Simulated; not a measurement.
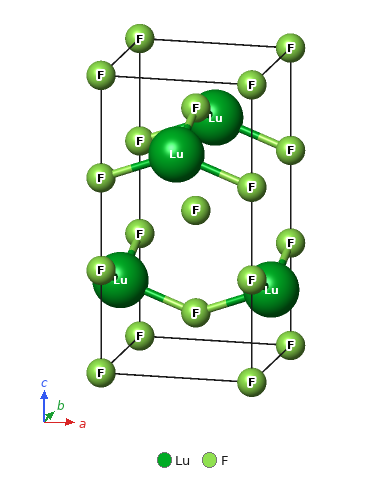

Structure drawing (ball-and-stick), viewed slightly off an axis. Atoms at the boundary of the conventional unit cell (the box) are drawn once for each face, edge or corner they touch. Cell: a = 3.91 Å, b = 3.91 Å, c = 7.71 Å, α = 90.00°, β = 90.00°, γ = 90.00°.

The initial geometry was a random cell made by a generator, so it need not be a real form of the compound. Earlier steps of the study may have refined or changed the cell and positions. It went into a calculation with the program.

**What is this?**

Its composition is LuF$_{3}$. The space group is I-4m2 (No. 119); the lattice is body-centred tetragonal. The cell has 8 atoms, namely 2 Lu, 6 F. Neighbours within bonding distance: Lu 4 and F 0 to 2 (mean 1.3).

Setup: unnamed code, DFT PBE, scalar-relativistic, plane waves, PAW; a basis cut at 420 eV, k-points about 0.28 Å⁻¹ apart, Gaussian smearing of 0.02 eV, no spin polarisation.

**What is the band gap, if any?**

An insulator at this level, with a gap of 5.73 eV, direct.

**What charge does Bader's analysis assign to each element?**

Lu +2.35 e; F -0.84 to -0.76 e.

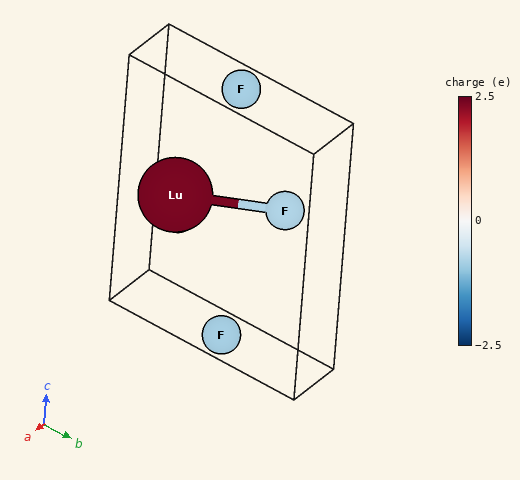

The atoms coloured by those charges. The run's cell of 4 atoms is drawn in a reduced setting, so axes and origin can differ from the first picture.

**Is this the optimised geometry for these settings?**

Yes. All forces vanish to within 0.01 eV/Å. The pressure is 0.0 GPa, close to zero.

Cost: the PBE single point behind this (4 atoms in its input) took 82 s of wall time on one thread of Arm Neoverse V1, with a peak memory of 0.44 GiB. The command was `dft run input.yaml --threads 1 --pin off --max-ram 2560MiB --backend cpu --events-out ev --progress --plain --runs-dir out`. The host was shared, and the program was a development build.
